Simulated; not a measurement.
**Li: density, localisation and related maps**

```
Li
1.0
     6.12218    0.00000    0.00000
     0.00000    6.12218    0.00000
     0.00000    0.00000    6.12218
Li
8
Direct
  0.75000 0.25000 0.25000
  0.25000 0.75000 0.25000
  0.25000 0.25000 0.75000
  0.75000 0.75000 0.75000
  0.50000 0.00000 0.00000
  0.00000 0.50000 0.00000
  0.00000 0.00000 0.50000
  0.50000 0.50000 0.50000
```

Space group Fd-3m; set up as Li, diamond; a generated structure, not necessarily the stable one; changed on purpose from its base cell (volume × 1.12).

The calculation used DFT, PBEsol, plane waves (420 eV) with PAW, scalar-relativistic.

In a PAW calculation such maps are meaningful between the atoms, not at the nuclei.

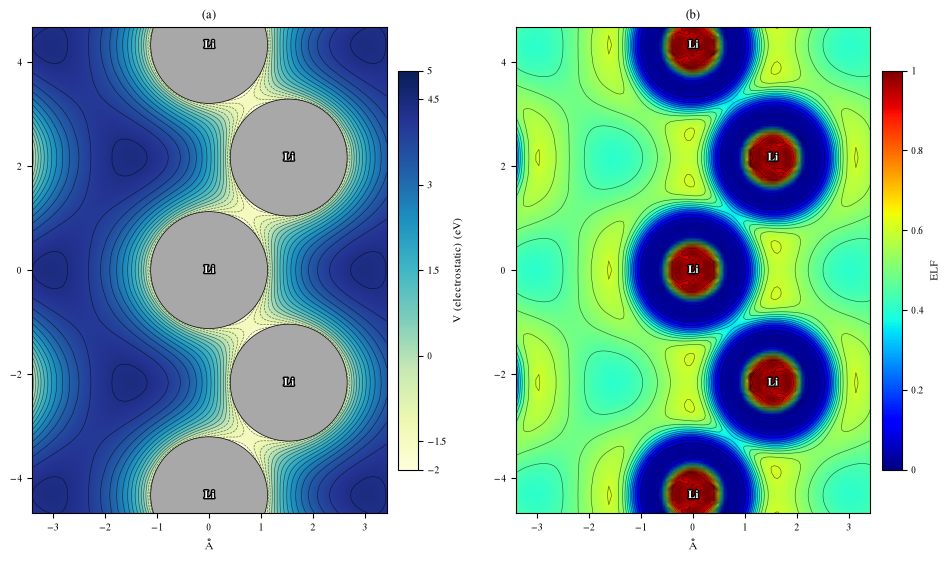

Figure 1. (a) electrostatic potential energy of an electron; (b) electron localisation function on the (101) plane of the conventional cell. Grey discs cover the atomic cores in the potential map.

> Interpret the plot.

The section cuts through Li sites.
Li–Li (2.65 Å): the ELF is about 0.35 at the midpoint.
The features right at Li lie inside the PAW spheres, where the map follows smoothed inner orbitals and isn't to be read closely.
Outside the cores the potential energy rises away from the atoms and is highest about 2.6 Å from the nearest atoms; its zero is arbitrary.

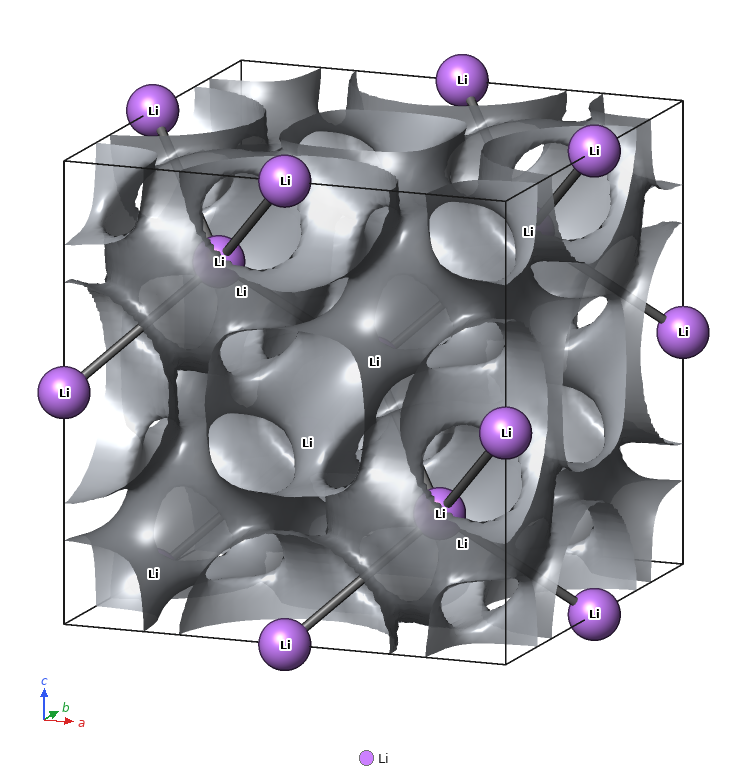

Figure 2. Isosurface of the electron localisation function at 0.55 (grey), seen slightly off an axis. Only the valence region is drawn (cores and ρ < 0.01 e/Å³ removed). Sticks mark near contacts.

> Identify the bonds, lone pairs and shells in this picture.

The surface consists of one network that runs through the whole crystal, counted in one cell of 8 atoms. Regions shared between cells count once. There are no localised bonds or lone pairs at this value.

> Metal or insulator at this level of theory?

It has no gap at the Fermi level in this calculation.

Timing: the PBEsol equation of state behind this (2 atoms in its input) took 0.48 s (wall time) on 2 threads (processor not recorded). The program was a development build.
